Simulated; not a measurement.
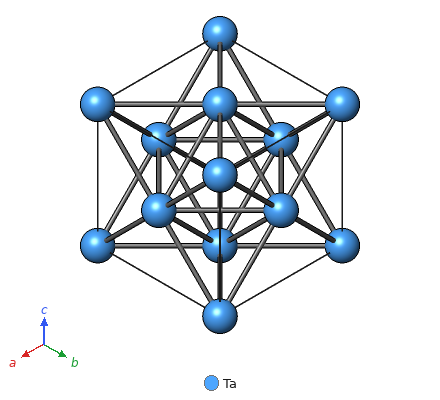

The structure, seen along [111]; the drawing may span several cells.

Structure (in its standard cell), the input geometry of an electronic-structure calculation (not necessarily at equilibrium); the starting structure was generated, so it need not be a known form of this composition:

```xyz
4
Lattice="4.2078 0.0000 0.0000 0.0000 4.2078 0.0000 0.0000 0.0000 4.2078" Properties=species:S:1:pos:R:3 pbc="T T T"
Ta    0.0000    0.0000    0.0000
Ta    0.0000    2.1039    2.1039
Ta    2.1039    0.0000    2.1039
Ta    2.1039    2.1039    0.0000
```

Q: Predict the [111] zone-axis pattern (120 kV, kinematic, B = 0.3 Å²).

A: The spots form a hexagonal net with both shortest vectors at d = 1.49 Å, 60.0° apart. They are -2 2 0 and -2 0 2. The pattern has symmetry 6mm. The lattice centring (F) removes all reflections that break h + k = 2n, h + l = 2n.

Strongest reflections with d > 0.80 Å, one of each family (|F|² from tabulated Gaussian fits of the electron scattering factors, times a small damping for the curvature of the Ewald sphere):

```json
{"hkl": "2 0 -2", "d (Å)": "1.488", "I (strongest = 100)": "100"}
{"hkl": "4 -2 -2", "d (Å)": "0.859", "I (strongest = 100)": "26"}
```

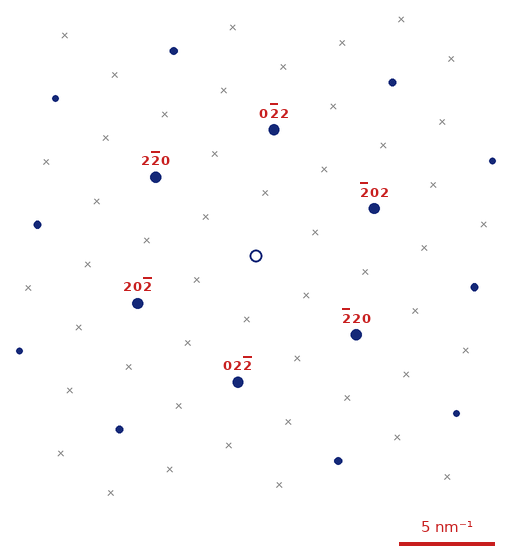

Calculated pattern, seen from the source side with [111] pointing towards the source; crosses mark the places of extinct reflections.

Timing: the r2SCAN single point behind this needed 9.3 s of wall time on 2 threads (processor not recorded). The program was a development build.
